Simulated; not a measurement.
Density-of-states calculation of W

- system: W (disordered cell, 10 atoms in the cell)
- method: DFT PBE, scalar-relativistic, plane waves, PAW, no spin polarisation

It belongs to a series of runs on one base structure; here: atoms packed at random at 1.25 times the crystal's volume, relaxed. Figures and captions count atoms from 1; the log counts them from 0 in places.

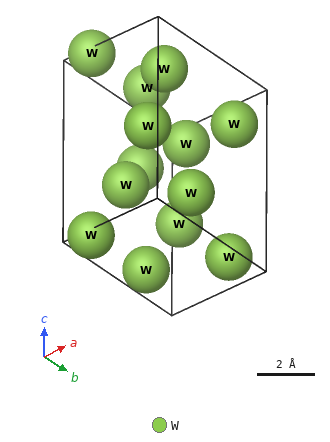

Figure 1. The structure as given in the input (spheres-only view of the cell of the calculation, seen at an oblique angle). An atom can appear more than once, as a periodic image.

### The input
```yaml
crystal:
  lattice:
    - [4.969206, 0.119922, 0.017788]
    - [0.094239, 5.075428, -0.835719]
    - [0.037982, -0.78166, 6.975044]
  atoms:
    - { symbol: W, position: [0.7367486849, 0.1356168945, 0.5184071713] }
    - { symbol: W, position: [0.7070649864, 0.3105420089, 0.9083239944] }
    - { symbol: W, position: [0.2519587644, 0.3549810304, 0.3976849422] }
    - { symbol: W, position: [0.1918456604, 0.0910940657, 0.028959727] }
    - { symbol: W, position: [0.4767572202, 0.7147269827, 0.7157176085] }
    - { symbol: W, position: [0.232749713, 0.8655829586, 0.3940653187] }
    - { symbol: W, position: [0.7020177596, 0.9152271912, 0.1187316177] }
    - { symbol: W, position: [0.7419004471, 0.5309428908, 0.3080255615] }
    - { symbol: W, position: [0.967091422, 0.7314619911, 0.7109535416] }
    - { symbol: W, position: [0.2111365343, 0.5805298705, 0.0326141691] }
basis:
  ecutwfc: 420
kpoints:
  mp_grid: { grid: [7, 7, 5] }
hamiltonian:
  xc: pbe
scf:
  occupations: { method: gaussian, width: 0.1 }
  n_extra_bands: 8
output:
  forces: true
  stress: true
  eigenvalues: true
  populations: true
  dos:
    method: { smearing: { sigma: 0.1, scheme: gaussian } }
    projected: true
    de: 0.02
  write_density: true
  write_potential: true
  elf: true
  volumetric_format: npy
```

Hardware: 2 threads of Intel Xeon @ 2.50GHz (Skylake/Cascade Lake), 189 GiB of memory available, shared host.

Command:
```bash
dft run input.yaml --threads 2 --pin off --max-ram 5120MiB --backend cpu --events-out ev --progress --plain --runs-dir out
```

### Output
```
scf.n_extra_bands = 8 over 70 filled bands (N_el = 140.0): the run solves 78 bands
Engine: dft, x86_64-unknown-linux-gnu
Pseudopotentials: kind: paw
Pseudopotential: W, paw, valence charge 14, recommended cutoff 420 eV (normal), W.paw
Functional definition: PBE
  parameter kappa = 0.804
  parameter beta = 0.06672455060314922
  exchange = pbe_x(kappa = kappa, mu = beta*pi^2/3)
  correlation = pbe_c(beta = beta)
Crystal: 10 atoms, lattice volume = 172.583 Å³
Basis set: ecut = 420 eV, 3381 PW (Γ), exchange–correlation on 72×72×96 points (8 copies of the dense FFT grid, shifted against one another)
Bands: 78, of which v1, the nominal top of the filled ones, is band 70 counted from 1 (69 counted from 0)
Symmetry: 1 space group operations
Space group: P1 (ITA 1), of the structure as read, at distance tolerance 5.6e-5 Å
k-points: 123 of 245 (time reversal used)
Non-local potential: W, projectors of the file, l = 0: 3, l = 1: 2, l = 2: 2, l = 3: 1
PAW form: soft (Blöchl's): semilocal exchange-correlation on the pseudo side does not see the compensation charge
PAW one-centre angular grid: W, 590 points (default); XC on 64 Gauss nodes
Initial density: superposition of atomic densities (neutral atoms: chi_scale 0, normalization atom), corrected by the library's trained network
Initial wavefunctions: pseudopotential atomic-orbital guess
Functional: x = pbe(κ = 0.804, μ = 0.2195149727645171), c = pbe(β = 0.06672455060314922)
SCF iter   1: F=—  HF=-103842.897207 eV  |F-HF|=—  |Δ(HF+E_count)|=         —  Δρ=7.01e-3  dr2=1.17e-1  ethr=1.77e-3  ⟨swp⟩=4.7  Hψ=36453  notcnv=0
preconditioner: auto → Kerker (q_TF=auto, 2.635 Å⁻¹)  [metal: Δε(μ)=0.008 eV  Ē_g=3.941 eV  σ=0.100 eV  W_gap=0.05  n_scr=46 (ndim 8)  ℏωp=21.9 eV  f_vac=0.001  D(μ)=7.32/eV (n_scr^D=56)]
SCF iter   2: F=—  HF=-103842.882906 eV  |F-HF|=—  |Δ(HF+E_count)|=   1.43e-2  Δρ=3.72e-3  dr2=1.95e-2  ethr=8.32e-5  ⟨swp⟩=1.7  Hψ=11789  notcnv=0
SCF iter   3: F=—  HF=-103842.880241 eV  |F-HF|=—  |Δ(HF+E_count)|=   2.66e-3  Δρ=1.36e-3  dr2=4.63e-3  ethr=1.39e-5  ⟨swp⟩=2.0  Hψ=12148  notcnv=0
SCF iter   4: F=—  HF=-103842.879701 eV  |F-HF|=—  |Δ(HF+E_count)|=   5.40e-4  Δρ=2.66e-4  dr2=2.29e-4  ethr=3.31e-6  ⟨swp⟩=2.0  Hψ=12848  notcnv=0
SCF iter   5: F=—  HF=-103842.879681 eV  |F-HF|=—  |Δ(HF+E_count)|=   2.00e-5  Δρ=1.34e-4  dr2=1.08e-4  ethr=1.64e-7  ⟨swp⟩=2.0  Hψ=13095  notcnv=0
SCF iter   6: F=—  HF=-103842.879667 eV  |F-HF|=—  |Δ(HF+E_count)|=   1.39e-5  Δρ=5.26e-5  dr2=1.14e-5  ethr=7.69e-8  ⟨swp⟩=2.0  Hψ=12574  notcnv=0
SCF iter   7: F=—  HF=-103842.879670 eV  |F-HF|=—  |Δ(HF+E_count)|=   3.12e-6  Δρ=2.75e-5  dr2=3.48e-6  ethr=8.17e-9  ⟨swp⟩=2.0  Hψ=13037  notcnv=0
SCF iter   8: F=—  HF=-103842.879670 eV  |F-HF|=—  |Δ(HF+E_count)|=   2.73e-7  Δρ=9.89e-6  dr2=3.48e-7  ethr=2.49e-9  ⟨swp⟩=2.0  Hψ=12621  notcnv=0
SCF iter   9: F=-103842.879670 eV  HF=-103842.879670 eV  |F-HF|=8.59e-9  |Δ(HF+E_count)|=   1.08e-9  Δρ=2.68e-6  dr2=2.15e-8  ethr=7.14e-11  ⟨swp⟩=15.3  Hψ=67370  notcnv=0
SCF 1 converged in 9 iterations: F = -103842.879670 eV  dr2 = 2.15e-8
  greatest PAW one-centre occupation: 1.000 electrons in one spin orbital (limit 2), on the W atom at site 0 (counted from 0), in its partial waves of l = 0
SCF converged after 9 iterations
Free energy (F): -103842.879670 eV
Harris-Foulkes:  -103842.879670 eV  (|F-HF|=8.59e-9)
Internal energy: -103842.842154 eV  (E = F + TS)
E sigma→0 (E₀):  -103842.860912 eV
Entropy (-TS):   -0.037516 eV (-3.752 meV/atom)
Fermi energy:    20.072557 eV
--- Per-component energies (eV) ---
  E_band       = -1102.071448
  E_kinetic    = 4489.237615
  E_local      = -7172.130546  (includes V_loc(G=0)·N_el)
  E_nonlocal   = 11.609863
  E_hartree    = 2599.202399
  E_xc         = -2662.756838
  E_vxc        = -2379.308511  (∫ρ·V_xc dr)
  E_paw        = -85625.450582  (= ΣΔE_a)
  E_vpaw       = -1249.885409  (= ΣTr[D̂ρ^β])
  E_aug_tail   = -0.000599  (compensation charges beyond the density's cutoff)
  E_ewald      = -15482.553466
  E_smearing   = -0.037516  (= −TS)
  E_closure    = 0.000000  (closes the sum)
  Σ components = -103842.879670   (vs F -103842.879670, Δ=0.00e0)
--- Forces (eV/Å), atoms counted from 1 ---
  atom   1  W     -0.01039542     0.02987918     0.01343707
  atom   2  W      0.01157437    -0.02992779    -0.01389840
  atom   3  W     -0.06714053    -0.05066160    -0.04832100
  atom   4  W      0.07137976     0.05506328     0.05120145
  atom   5  W      0.01790077     0.23092714    -0.10533359
  atom   6  W      0.01076493    -0.05163008    -0.03024440
  atom   7  W     -0.01949526    -0.05359113     0.06485503
  atom   8  W      0.01544410     0.05255269    -0.06780514
  atom   9  W     -0.01802855    -0.23319868     0.10670479
  atom  10  W     -0.01200455     0.05058801     0.02940412
  max |Σ_I F_I| component: 1.01e-6 eV/Å
--- Stress (GPa, compression-positive) ---
       -0.619949       0.184755       0.006757
        0.184754      -0.237239      -0.318238
        0.006757      -0.318238       0.090910
  P = ⅓ Tr σ = -0.2554 GPa (-2.554 kbar)
--- Band table (eV; the first three rows and the last of 123) ---
  k-point 0: bands = ["-53.7876", "-53.7337", "-53.6214", "-53.5805", "-53.5139", "-53.4592", "-53.4201", "-53.3256", "-53.3017", "-53.2680", "-18.8682", "-18.5895", "-18.4902", "-18.3811", "-18.3507", "-18.2764", "-18.2346", "-18.1571", "-18.0831", "-18.0818", "-17.9231", "-17.8819", "-17.8547", "-17.8543", "-17.8446", "-17.7378", "-17.7152", "-17.6041", "-17.5904", "-17.5895", "-17.5295", "-17.4461", "-17.3924", "-17.3876", "-17.3461", "-17.2759", "-17.1575", "-16.9417", "-16.8895", "-16.7528", "11.3188", "14.4903", "14.7509", "14.8346", "14.9500", "15.2740", "15.9620", "16.0051", "16.4755", "16.5360", "16.6643", "16.7783", "16.7977", "17.2676", "17.2979", "17.5238", "17.7004", "17.8682", "17.8770", "18.0799", "18.3375", "18.3828", "18.6323", "18.8029", "18.9227", "18.9916", "19.0952", "19.1637", "19.4479", "19.9648", "20.2976", "20.5672", "20.6084", "21.0181", "21.6424", "21.8385", "22.2666", "22.4655"]
  k-point 1: bands = ["-53.7870", "-53.7338", "-53.6235", "-53.5790", "-53.5105", "-53.4660", "-53.4164", "-53.3257", "-53.3017", "-53.2680", "-18.8634", "-18.5883", "-18.4973", "-18.3916", "-18.3596", "-18.2897", "-18.2507", "-18.1600", "-18.0737", "-18.0701", "-17.9346", "-17.9007", "-17.8817", "-17.8589", "-17.7435", "-17.7241", "-17.6750", "-17.6315", "-17.5878", "-17.5470", "-17.5321", "-17.4413", "-17.4026", "-17.3984", "-17.3610", "-17.3033", "-17.1766", "-16.9392", "-16.8910", "-16.7531", "11.5138", "13.8895", "14.5935", "14.8709", "15.2499", "15.4484", "15.7901", "16.0661", "16.3827", "16.5075", "16.6719", "16.7435", "16.8395", "17.2619", "17.3514", "17.5606", "17.7714", "17.8440", "17.9171", "18.0961", "18.2565", "18.5353", "18.6447", "18.7001", "18.7428", "18.9994", "19.2159", "19.3116", "19.5197", "19.9510", "20.1339", "20.7689", "20.9723", "21.1270", "21.5324", "21.6292", "22.1144", "22.3581"]
  k-point 2: bands = ["-53.7860", "-53.7341", "-53.6267", "-53.5769", "-53.5025", "-53.4784", "-53.4118", "-53.3258", "-53.3015", "-53.2680", "-18.8552", "-18.5871", "-18.5059", "-18.4053", "-18.3716", "-18.3072", "-18.2513", "-18.2247", "-18.0656", "-18.0273", "-17.9528", "-17.9181", "-17.8663", "-17.8170", "-17.7430", "-17.6563", "-17.6377", "-17.5926", "-17.5661", "-17.5295", "-17.5087", "-17.4410", "-17.4390", "-17.4200", "-17.4086", "-17.3387", "-17.2100", "-16.9355", "-16.8933", "-16.7534", "12.0407", "13.0116", "14.4681", "14.8445", "15.4616", "15.6928", "15.7430", "15.9568", "16.1853", "16.4806", "16.7224", "16.7538", "16.8612", "17.1691", "17.4419", "17.5903", "17.6878", "17.8262", "18.0170", "18.1775", "18.3395", "18.4411", "18.5952", "18.7694", "18.9147", "19.0469", "19.0754", "19.3444", "19.6377", "20.0656", "20.3200", "20.8081", "21.2940", "21.3488", "21.3959", "21.5387", "21.9271", "22.0316"]
  k-point 122: bands = ["-53.7817", "-53.7335", "-53.6217", "-53.5763", "-53.4856", "-53.4342", "-53.4161", "-53.3631", "-53.3283", "-53.2728", "-18.5817", "-18.5126", "-18.4236", "-18.3535", "-18.3010", "-18.1875", "-18.0842", "-18.0782", "-18.0260", "-17.9775", "-17.9496", "-17.8865", "-17.8489", "-17.8067", "-17.7673", "-17.7250", "-17.7049", "-17.6560", "-17.6365", "-17.5677", "-17.5416", "-17.5346", "-17.4926", "-17.4760", "-17.4424", "-17.3630", "-17.3003", "-17.1685", "-17.0093", "-16.9632", "13.3200", "14.0456", "14.5655", "14.7996", "15.1470", "15.3458", "15.7756", "16.0059", "16.2441", "16.4158", "16.6233", "16.8298", "16.9995", "17.0784", "17.3690", "17.4954", "17.7060", "17.8900", "18.0160", "18.2202", "18.4075", "18.5586", "18.7170", "18.8040", "18.9728", "19.0725", "19.1430", "19.4095", "19.7771", "20.0847", "20.4031", "20.8132", "21.0697", "21.2934", "21.4437", "21.7136", "21.8848", "22.0912"]
--- Löwdin populations: 10 sites ---
  site symbol       q [e]
     0      W     13.8618
     1      W     13.8619
     2      W     13.9046
     3      W     13.9047
     4      W     13.9243
     5      W     13.8710
     6      W     13.8311
     7      W     13.8311
     8      W     13.9243
     9      W     13.8710
  spilling = 0.008675 (of n_electrons = 140.000000)
```

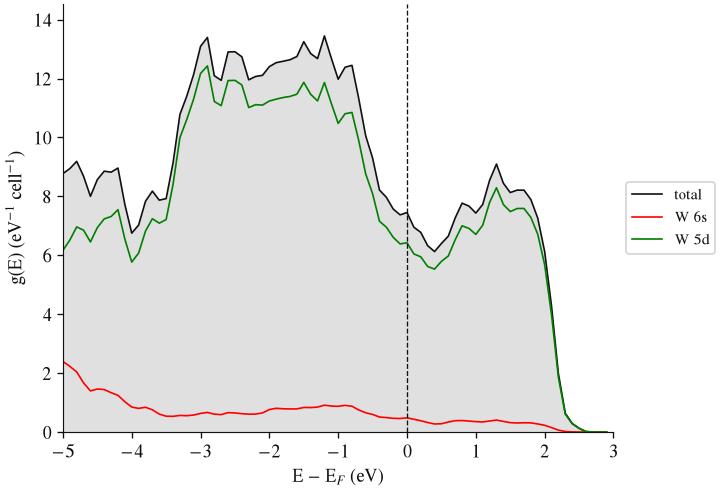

Figure 2. Density of states (projected on Löwdin-orthogonalised atomic shells), with energies from the Fermi level. There are states at the Fermi level: a metal at this level of theory.

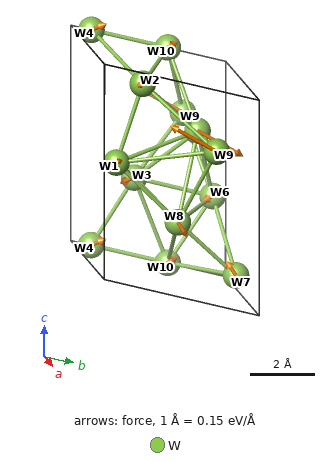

Figure 3. Forces on the atoms as orange arrows (ball-and-stick view of the cell of the calculation, seen slightly off an axis; atoms are numbered from 1 in the order of the input). The largest act on W9 (0.26 eV/Å); W5 (0.25 eV/Å); W4 (0.10 eV/Å); W3 (0.10 eV/Å), among others. The geometry is not a stationary point of this energy.

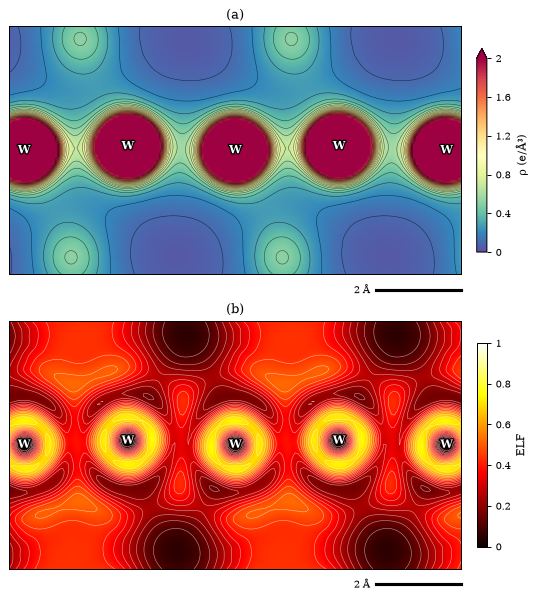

Figure 4. (a) valence charge density (pseudo); (b) ELF on the (001) plane of the calculation cell. The section cuts through W sites. Away from the nuclei the density in this plane falls to 0.04 e/Å³ at its lowest. 5. The strong features right at W lie inside the PAW spheres (semicore, d or f shells) and say nothing about bonding. The plotted fields are those of the smooth pseudo-waves, so they aren't physical inside the PAW spheres.

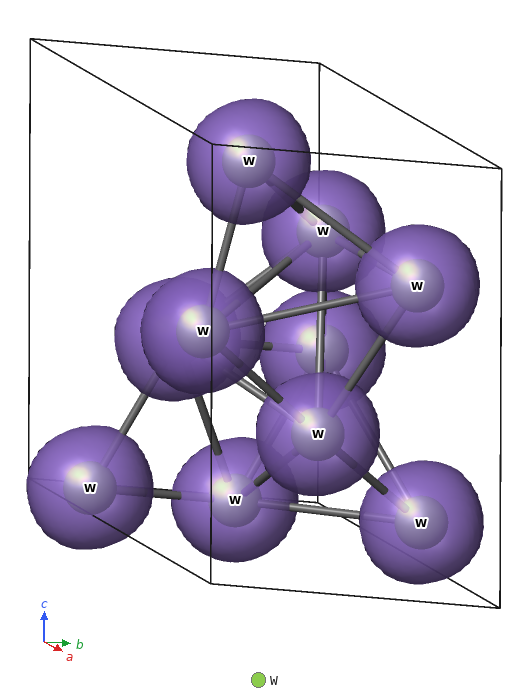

Figure 5. Isosurface of the valence charge density (pseudo) at 1 e/Å³ (purple), seen at an oblique angle. Sticks mark near contacts. The outline is the calculation cell. At this value the density breaks into separate islands; it holds about 65 % of the electrons treated as valence (semicore included). It is pinched off along the W–W (2.44 Å), W–W (2.52 Å), W–W (2.57 Å) and W–W (2.63 Å) contacts. On the grid the lowest density along these lines, outside the cores, is 0.7 e/Å³ (W–W, 2.44 Å), 0.62 e/Å³ (W–W, 2.52 Å), 0.62 e/Å³ (W–W, 2.57 Å) and 0.47 e/Å³ (W–W, 2.63 Å).

### Results in brief

```json
{"quantity": "outcome", "value": "converged"}
{"quantity": "electrons treated", "value": "140"}
{"quantity": "free energy", "value": "−103842.8797 eV"}
{"quantity": "Fermi energy", "value": "20.073 eV"}
{"quantity": "gap on the k-point mesh", "value": "none (metallic)"}
{"quantity": "pressure", "value": "−0.26 GPa"}
{"quantity": "largest force (length of the vector)", "value": "0.257 eV/Å"}
{"quantity": "wall time", "value": "2.6 min (CPU time 5 min)"}
{"quantity": "peak memory", "value": "1.3 GiB"}
```

### Remarks

Spin–orbit coupling is left out, which matters for W.
